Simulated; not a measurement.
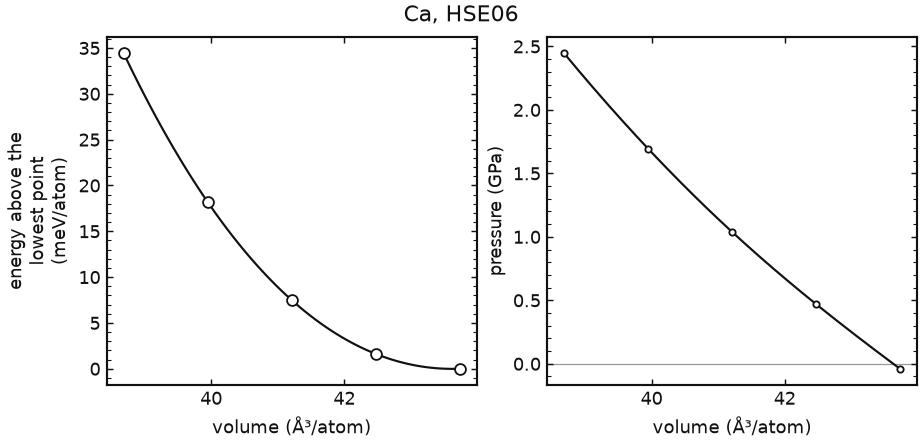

The plot gives the computed energy above the lowest point and pressure against volume for Ca, space group Fm-3m (No. 225) (one of a set of cubic test structures, which need not be the stable phase).

Calculation (development build): equation of state of a cubic crystal from periodic Kohn-Sham density functional theory without spin, third-order Birch-Murnaghan fit to the free energies; pressure corrected for the finite basis. Level: HSE06.

structure type fcc; atoms in cell 1; space group number 225; lattice centring face-centred primitive; k mesh 6×6×6; occupation method Fermi–Dirac; occupation width 0.1 eV; wave cutoff 520 eV; datasets hand-made PAW; density tolerance 1e-10 eV; bands 9; density cutoff ratio 4; search for lower states default; exchange singularity regularized.

Q: How stiff is the solid, and where is its volume at rest?

A: A third-order Birch–Murnaghan fit gives V0 = 43.62 Å³/atom, B0 = 16.5 GPa and B′ = 3.5.

Q: How does the pressure vary with volume?

A: It falls from 2.447 GPa at volume 38.69 Å³/atom to −0.040 GPa at 43.73 Å³/atom.

Keep in mind: modest k-mesh, values are not fully converged in k.
